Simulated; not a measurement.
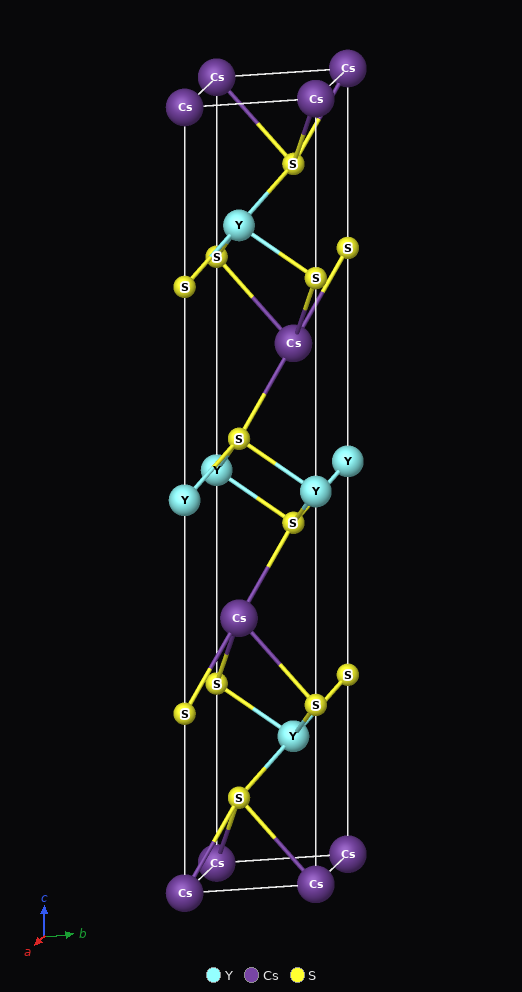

Crystal structure, ball-and-stick style, seen slightly off an axis. Thin lines show the conventional unit cell, with boundary atoms drawn in all their periodic places. Cell: a = 3.99 Å, b = 3.99 Å, c = 23.53 Å, α = 90.00°, β = 90.00°, γ = 120.00°.

The structure comes from a generated cell, made by putting these elements into a known structure type (the compound may or may not exist in this form). A relaxation with DFT, PAW plane waves, LDA gave the geometry drawn.

**Characterise what is shown.**

It has the composition CsYS₂. The atoms follow space group R-3m (No. 166); the Bravais lattice is rhombohedral (trigonal R). The cell has 12 atoms, namely 3 Cs, 3 Y, 6 S. The coordination shell of Y holds six S in an octahedral arrangement at about 2.7 Å. The coordination shell of Cs holds six S at about 3.4 Å. S is coordinated by three Y and three Cs in a distorted octahedral arrangement (about 2.7 Å to Y, 3.4 Å to Cs). With all bonds counted the structure is a three-dimensional framework. Leaving out the bonds to Cs, what remains is YS2 layers parallel to (001).

Calculation details: DFT, PAW plane waves, LDA; a basis cut at 420 eV, k-points about 0.24 Å⁻¹ apart, Fermi-Dirac smearing of 0.015 eV, no spin polarisation.

**Does it come out as a metal, or with a gap?**

A semiconductor at this level, with a gap of 1.88 eV on the k-mesh.

**State the Bader charges by element.**

Cs +0.74 e; Y +1.88 e; S -1.31 e.

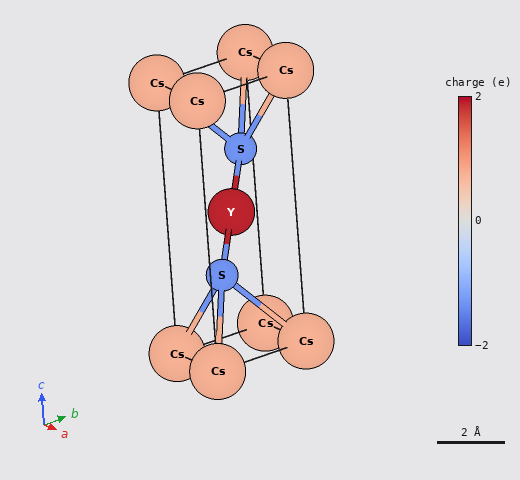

The atoms coloured by those charges. The run's cell of 4 atoms is drawn, so axes and origin can differ from the first picture.

**Does this geometry sit at a stationary point of the energy?**

Yes. All forces vanish to within 0.01 eV/Å. The pressure is 0.0 GPa, close to zero.

Run time: the run behind this (4 atoms in its input) took 47 s of wall time on 2 threads of AMD EPYC 7R43 (Zen 3), with a peak memory of 0.53 GiB. The command was `dft run input.yaml --threads 2 --pin off --max-ram 3584MiB --backend cpu --events-out ev --progress --plain --runs-dir out`. The host was shared, so the time is rough. The program was a development build.
